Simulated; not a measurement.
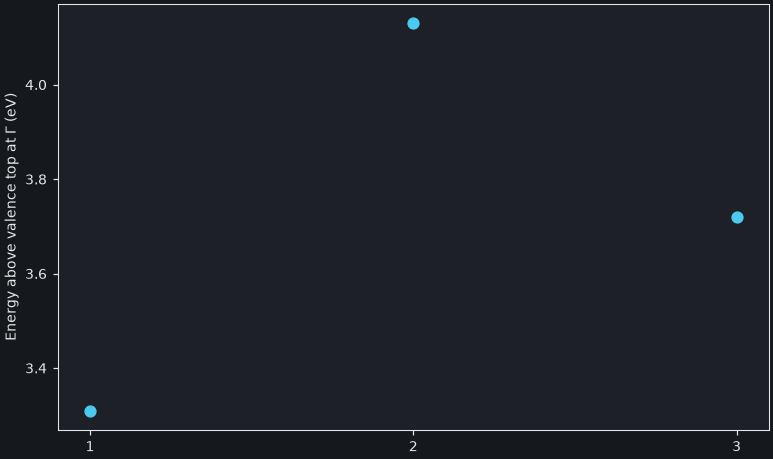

Lowest conduction level at Γ, counted from the valence-band top at Γ, by several methods on one cell of zincblende BeTe, space group F-43m (No. 216), 2 atoms in the primitive cell, relaxed with r2SCAN; cubic a = 5.657 Å. All runs are with spin-orbit coupling and carry no moments. The smallest gap lies off these points.

> Which column is which method? They are r2SCAN, HSE06 and PBE.

1 is PBE; 2 is HSE06; 3 is r2SCAN.

| method | program | Γ (eV) |
| --- | --- | --- |
| PBE | unnamed code | 3.31 |
| r2SCAN | unnamed code | 3.72 |
| HSE06 | unnamed code | 4.13 |

Settings. PBE: built-in PAW set, 8×8×8 k mesh, 420 eV cutoff, fixed occupations. r2SCAN: built-in PAW set, 8×8×8 k mesh, 500 eV cutoff, fixed occupations. HSE06: built-in PAW set, 4×4×4 k mesh, 420 eV cutoff, fixed occupations.

LDA, GGA and most meta-GGA functionals understate gaps. r2SCAN and HSE06: the PAW data sets were made with another functional. HSE06: the k mesh is coarse, so the values aren't converged, least of all with exact exchange. Over all k points computed the smallest gap is 1.73 eV in PBE, 2.09 eV in r2SCAN and 2.40 eV in HSE06.

Run times: 3 timed runs behind this (inputs of 2 atoms) took 5.3 to 47 s of wall time each, on 2 to 4 threads of various AMD EPYC and Arm Neoverse processors, plus one NVIDIA H100 GPU for one of the runs. The hosts were shared, and the program was a development build.
